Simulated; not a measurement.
Single-point calculation, with input and output: Mg32S33 (part 2 of 2)

The same run, continued: Mg32S33 (defect cell, 65 atoms in the cell); DFT, HSE06, PAW, plane waves; cutoff 420 eV, 1×1×1 k-mesh, Fermi–Dirac smearing of 0.01 eV.

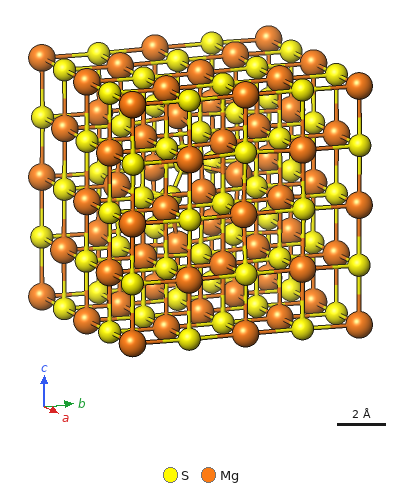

Figure 1. The structure as given in the input (ball-and-stick view of the cell of the calculation, seen slightly off an axis).

```
hybrid outer 2: dexx = +2.527e-6 eV, tail = 3.16e-7 eV, Δε = 2.31e-3 eV (about 1.07e-4 eV left of the loop's levels), ΔF = 2.47e-3 eV/Å (tail 5.42e-4)
NSCF: frozen V_eff on 1 k-points
hybrid SCF converged: 2 outer / 12 inner (+4 warm-up), last move |dexx| = 2.53e-6 eV, tail = 3.16e-7 eV
Stability not checked: this state was not tested for a lower state beside it, because the functional holds exact exchange (a hybrid, or Hartree-Fock), whose exchange loop this test does not read (fock_operator; see scf.lower_state_search)
Free energy (F): -91452.481468 eV
Harris-Foulkes:  -91452.481468 eV  (|F-HF|=1.14e-8)
Internal energy: -91452.481468 eV  (E = F + TS)
E sigma→0 (E₀):  -91452.481468 eV
Fermi energy:    8.371362 eV
--- Per-component energies (eV) ---
  E_band       = -11805.340034
  E_kinetic    = 6062.636843
  E_local      = -53081.011360  (includes V_loc(G=0)·N_el)
  E_nonlocal   = 3956.733222
  E_hartree    = 18930.579075
  E_xc         = -3387.126852
  E_vxc        = -3359.045600  (∫ρ·V_xc dr)
  E_exx        = -2029.752685  (= α·E_x^exact, valence–valence)
  E_paw        = -27974.941344  (= ΣΔE_a)
  E_vpaw       = 813.687756  (= ΣTr[D̂ρ^β])
  E_aug_tail   = -0.000054  (compensation charges beyond the density's cutoff)
  E_ewald      = -33925.401620
  E_core_change = -4.196695  (= ΣΔE_core)
  E_smearing   = -0.000000  (= −TS)
  E_closure    = 0.000001  (closes the sum)
  Σ components = -91452.481468   (vs F -91452.481468, Δ=-1.46e-11)
--- Forces (eV/Å), atoms counted from 1 ---
  atom   1  S     -0.00012022     0.00075073     0.00096454
  atom   2  S     -0.00561550    -0.00138326     0.00109147
  atom   3  S     -0.00374215     0.00254050    -0.00048668
  atom   4  S      0.24155207    -0.18924077    -0.25298060
  atom   5  S     -0.00111896     0.00088278    -0.00256740
  atom   6  S      0.00608333    -0.00657036     0.00207282
  atom   7  S      0.00021784    -0.00111144     0.00367474
  atom   8  S      0.00205914     0.00517476    -0.00013613
  atom   9  S     -0.00954519    -0.00319984    -0.00093986
  atom  10  S     -0.00829121    -0.00283540     0.00096305
  atom  11  S     -0.00267120     0.00190010     0.00333592
  atom  12  S     -0.04359881     0.04603865    -0.01491688
  atom  13  S      0.00405159    -0.00265701    -0.00347360
  atom  14  S      0.04169828    -0.04494297     0.01196904
  atom  15  S      0.01055366     0.00425988     0.00077809
  atom  16  S      0.00704395     0.00605639     0.00180257
  atom  17  S     -0.00371038     0.00180112    -0.00157133
  atom  18  S     -0.00105072     0.00094162    -0.00343536
  atom  19  S     -0.00361863    -0.00391481    -0.00127909
  atom  20  S     -0.05973114    -0.01253420     0.06357909
  atom  21  S     -0.00036242    -0.00152984     0.00127195
  atom  22  S      0.00518941    -0.00410500     0.00398759
  atom  23  S      0.05557301     0.01820350    -0.06757421
  atom  24  S      0.00879859    -0.00053829     0.00911171
  atom  25  S     -0.00751081    -0.04303416    -0.04948007
  atom  26  S      0.00240095    -0.01164833     0.01218824
  atom  27  S      0.00112678     0.00677510    -0.00678907
  atom  28  S      0.00566653     0.04378158     0.05150641
  atom  29  S      0.00411897     0.00178678    -0.00126399
  atom  30  S      0.00057260     0.00147942     0.00653975
  atom  31  S     -0.00326154    -0.00051068    -0.00460042
  atom  32  S     -0.00317283    -0.00058220    -0.00198228
  atom  33  S     -0.25071967     0.19340665     0.25482816
  atom  34  Mg    -0.00360460    -0.00029071    -0.00166961
  atom  35  Mg    -0.01398169    -0.01843186    -0.00324431
  atom  36  Mg    -0.01599992     0.00019894    -0.02328795
  atom  37  Mg     0.00209096    -0.00041398     0.01214127
  atom  38  Mg     0.00355649    -0.00332668     0.00038288
  atom  39  Mg     0.01172632     0.01943949     0.00100077
  atom  40  Mg     0.01357253    -0.00037155     0.02244229
  atom  41  Mg    -0.00149722    -0.00736319    -0.00996241
  atom  42  Mg    -0.00099109    -0.01425543     0.02106886
  atom  43  Mg     0.01488200     0.01027164    -0.00951074
  atom  44  Mg     0.00077461     0.01597823    -0.02089610
  atom  45  Mg    -0.00689553    -0.00907829     0.01168505
  atom  46  Mg     0.00410861    -0.00311890     0.00063890
  atom  47  Mg    -0.02008592    -0.01389637     0.00177153
  atom  48  Mg    -0.00003376     0.00348893    -0.00070292
  atom  49  Mg     0.02120859     0.01556846    -0.00401248
  atom  50  Mg     0.00374453     0.02220019    -0.01321296
  atom  51  Mg     0.00019001    -0.01678654     0.01090734
  atom  52  Mg     0.00584206    -0.00218649    -0.00548178
  atom  53  Mg    -0.00624896     0.00241593    -0.00426386
  atom  54  Mg    -0.00126331     0.00147021    -0.00971250
  atom  55  Mg    -0.00137427     0.00123887     0.00586429
  atom  56  Mg    -0.02372138    -0.00415099    -0.01502772
  atom  57  Mg     0.02007782     0.00079516     0.01383891
  atom  58  Mg     0.00701466    -0.00576238    -0.00823973
  atom  59  Mg    -0.00314004     0.00481747     0.00859270
  atom  60  Mg    -0.00618553     0.00791150     0.00076115
  atom  61  Mg     0.00147399    -0.00297542     0.00244634
  atom  62  Mg    -0.00151650     0.00159739    -0.00184053
  atom  63  Mg     0.00683231    -0.00828413     0.00008426
  atom  64  Mg     0.00497849    -0.00735374    -0.00836917
  atom  65  Mg    -0.00401632     0.00508473     0.00943825
  max |Σ_I F_I| component: 3.83e-4 eV/Å
--- Band table (eV) ---
  k-point 0: bands = ["-73.5419", "-73.5412", "-73.5407", "-73.5400", "-73.5388", "-73.5386", "-73.5307", "-73.5305", "-73.5282", "-73.5269", ... 114 levels left out ..., "-38.2723", "-38.2690", "-38.2657", "-38.2626", "-10.1041", "-7.8300", "-7.5201", "-7.5008", "-7.3520", "-7.1450", "-7.1363", "-6.9828", "-6.8812", "-6.8508", "-6.8176", "-6.6813", "-6.6390", "-6.6322", "-6.5728", "-6.5686", "-6.5290", "-6.5033", "-6.5023", "-6.4645", "-6.3656", "-6.3356", "-6.3128", "-6.2509", "-6.1882",
      "-6.1736", "-6.1699", "-6.1566", "-6.1426", "-6.1262", "-6.0728", "-6.0600", "-5.0939", "0.4434", "0.5981", "0.6767", "0.9762", "1.0681", "1.2396", "1.3787", "1.4295", "1.4467", "1.5417", "1.5661", "1.5687", "1.6421", "1.6624", "1.7089", "1.7466", "1.7675", "1.7831", "1.8225", "1.8462", "1.8613", "1.9953", "2.1471", "2.2583", "2.2591", "2.3040", "2.3064", "2.4846", "2.5591", "2.7057", "2.7061", "2.7444",
      "2.8759", "2.9569", "2.9901", "3.0061", "3.1627", "3.3629", "3.3840", "3.4507", "3.5396", "3.5828", "3.5962", "3.6235", "3.6712", "3.7317", "3.7777", "3.7969", "3.8388", "3.9310", "3.9908", "4.0203", "4.0237", "4.0444", "4.1925", "4.2005", "4.2154", "4.3114", "4.3209", "4.3666", "4.3752", "4.5383", "4.5807", "4.6080", "4.6323", "4.6423", "4.6472", "4.6850", "4.6991", "4.7499", "4.8148", "4.8255",
      "4.8565", "4.8746", "4.8998", "4.9057", "4.9584", "4.9818", "5.0073", "5.0747", "5.0894", "5.1181", "5.1704", "5.2816", "5.3237", "5.3426", "5.3747", "5.4030", "5.4527", "5.4579", "5.5033", "5.5730", "5.6608", "5.6805", "5.9032", "5.9110", "6.0786", "6.2413", "10.5014", "10.6232", "10.7062", "10.9162", "11.5929", "11.6464", "11.6872", "11.7168", "11.7659", "11.8131", "11.8374", "11.8495", "11.8578", "11.8910",
      "11.9064", "12.0034", "12.0135", "12.0578", "12.1021", "12.1587", "12.1817", "12.2788", "12.4667", "12.5315", "12.6047", "12.6320", "12.6650", "12.6946", "12.7111", "12.7152", "12.7793", "12.7865", "12.8355", "12.8488", "12.8639", "13.0912", "13.1684", "13.2378", "13.4044", "13.4382", "13.4794", "13.5027", "13.5124", "13.5164", "13.5414", "13.7213", "13.7277", "13.8098", "13.9019", "13.9031", "13.9906", "13.9934", "14.0560", "14.0747",
      "14.1642", "14.2884", "14.3648", "14.3702", "14.4094", "14.4334", "14.4852", "14.5424", "14.5996", "14.6205", "14.6503"]
--- Löwdin populations: 65 sites ---
  site symbol       q [e]
     0      S      7.3338
     1      S      7.3247
     2      S      7.3246
     3      S      6.6140
     4      S      7.3281
     5      S      7.3277
     6      S      7.3275
     7      S      7.3248
     8      S      7.3284
     9      S      7.3228
    10      S      7.3280
    11      S      7.3194
    12      S      7.3280
    13      S      7.3192
    14      S      7.3284
    15      S      7.3228
    16      S      7.3285
    17      S      7.3280
    18      S      7.3229
    19      S      7.3179
    20      S      7.3280
    21      S      7.3285
    22      S      7.3179
    23      S      7.3229
    24      S      7.3299
    25      S      7.3216
    26      S      7.3216
    27      S      7.3298
    28      S      7.3279
    29      S      7.3287
    30      S      7.3287
    31      S      7.3278
    32      S      6.6136
    33     Mg      8.5317
    34     Mg      8.5333
    35     Mg      8.5333
    36     Mg      8.5287
    37     Mg      8.5317
    38     Mg      8.5332
    39     Mg      8.5333
    40     Mg      8.5287
    41     Mg      8.5313
    42     Mg      8.5273
    43     Mg      8.5313
    44     Mg      8.5274
    45     Mg      8.5321
    46     Mg      8.5332
    47     Mg      8.5321
    48     Mg      8.5333
    49     Mg      8.5313
    50     Mg      8.5313
    51     Mg      8.5274
    52     Mg      8.5274
    53     Mg      8.5321
    54     Mg      8.5322
    55     Mg      8.5333
    56     Mg      8.5334
    57     Mg      8.5317
    58     Mg      8.5319
    59     Mg      8.5319
    60     Mg      8.5342
    61     Mg      8.5342
    62     Mg      8.5319
    63     Mg      8.5319
    64     Mg      8.5317
  spilling = 0.009004 (of n_electrons = 518.000000)
```

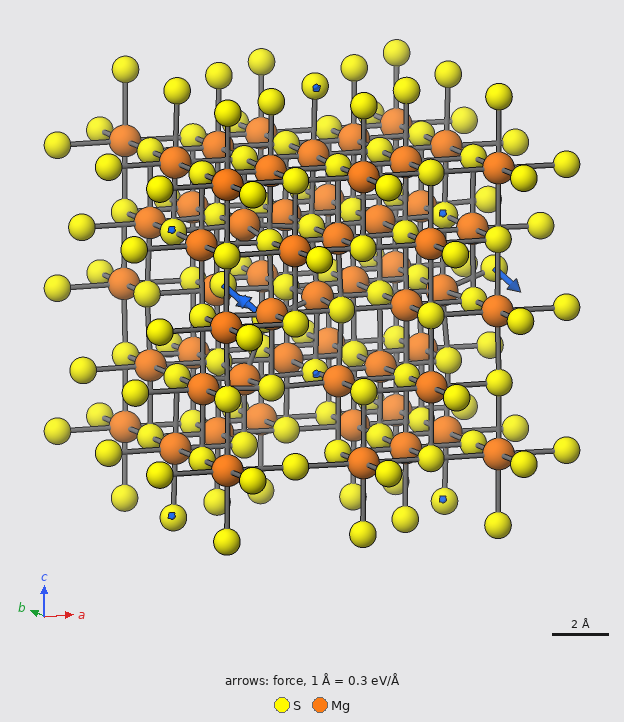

Figure 2. Forces on the atoms as blue arrows (ball-and-stick view of the cell of the calculation, seen slightly off an axis; bonded neighbours outside the cell are drawn too); the smallest are left out. The largest act on S33 (0.41 eV/Å); S4 (0.40 eV/Å). Atoms are counted from 1 in the order of the input and aren't labelled in the picture. 

**Results in brief**

```tsv
quantity	value
outcome	converged
electrons treated	518
free energy	−91452.4815 eV
Fermi energy	8.371 eV
largest force (length of the vector)	0.406 eV/Å
wall time	10 min (CPU time 57 min)
peak memory	5.8 GiB
```

**Notes**

The k-point mesh may be coarse for a cell of this size, so the results may not be converged.
